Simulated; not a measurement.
Si

Input file:

```
crystal:
  lattice:
    - [3.5195662259, 0.0, 0.0]
    - [0.0, 3.5195662259, 0.0]
    - [0.0, 0.0, 6.4545051601]
  atoms:
    - { symbol: Si, position: [0.0, 0.5, 0.0] }
    - { symbol: Si, position: [0.5, 0.0, 0.5] }
    - { symbol: Si, position: [0.0, 0.0, 0.25] }
    - { symbol: Si, position: [0.0, 0.0, 0.75] }
basis:
  ecutwfc: 420
kpoints:
  mp_grid: { grid: [14, 14, 8] }
  band_path:
    path:
      - [[0.0, 0.0, 0.0], [0.0, 0.5, 0.0], [0.5, 0.5, 0.0], [0.0, 0.0, 0.0], [0.0, 0.0, 0.5], [0.0, 0.5, 0.5], [0.5, 0.5, 0.5], [0.0, 0.0, 0.5]]
      - [[0.0, 0.5, 0.0], [0.0, 0.5, 0.5]]
      - [[0.5, 0.5, 0.0], [0.5, 0.5, 0.5]]
    npoints: 14
hamiltonian:
  xc: pbe
scf:
  occupations: { method: gaussian, width: 0.1 }
  n_extra_bands: 10
output:
  forces: true
  stress: true
  eigenvalues: true
  populations: true
  dos: { projected: true, de: 0.02, nscf_kmesh: { grid: [17, 17, 10] } }
  bader: true
  write_density: true
  write_potential: true
  elf: true
  volumetric_format: npy
```

Command:

```sh
dft run input.yaml --threads 1 --pin off --max-ram 2048MiB --backend cpu --events-out ev --progress --plain --runs-dir out
```

Below, planes, directions and counts refer to the conventional cell (a = 3.52 Å, b = 3.52 Å, c = 6.45 Å, α = 90.00°, β = 90.00°, γ = 90.00°).

Space group P4₂/mmc; a structure generated by program, which may or may not match a known phase.

Computed with DFT PBE, scalar-relativistic, plane waves, PAW.

> What can the converged valence pseudo-density and electron localisation function tell about the bonding?

Si–Si (2.39 Å): the density is about 0.5 e/Å³ at the midpoint; the ELF peaks at about 0.90 between the atoms.

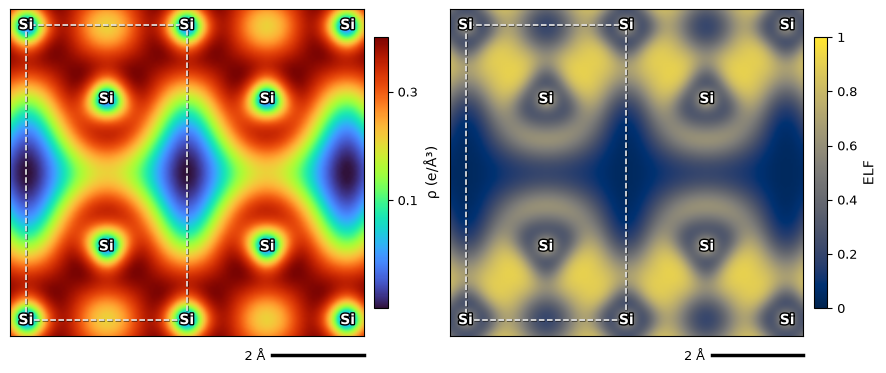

Computed valence pseudo-density and electron localisation function on the (010) plane of the conventional cell, in this order. 

Core electrons are frozen (PAW), and the valence fields are smoothed inside the atomic spheres.

The PBE single point behind this (4 atoms in its input) took 42 s of wall time on one thread of Intel Xeon 6975P-C (Granite Rapids), with a peak memory of 0.56 GiB. The host was shared with other jobs. The program was a development build.
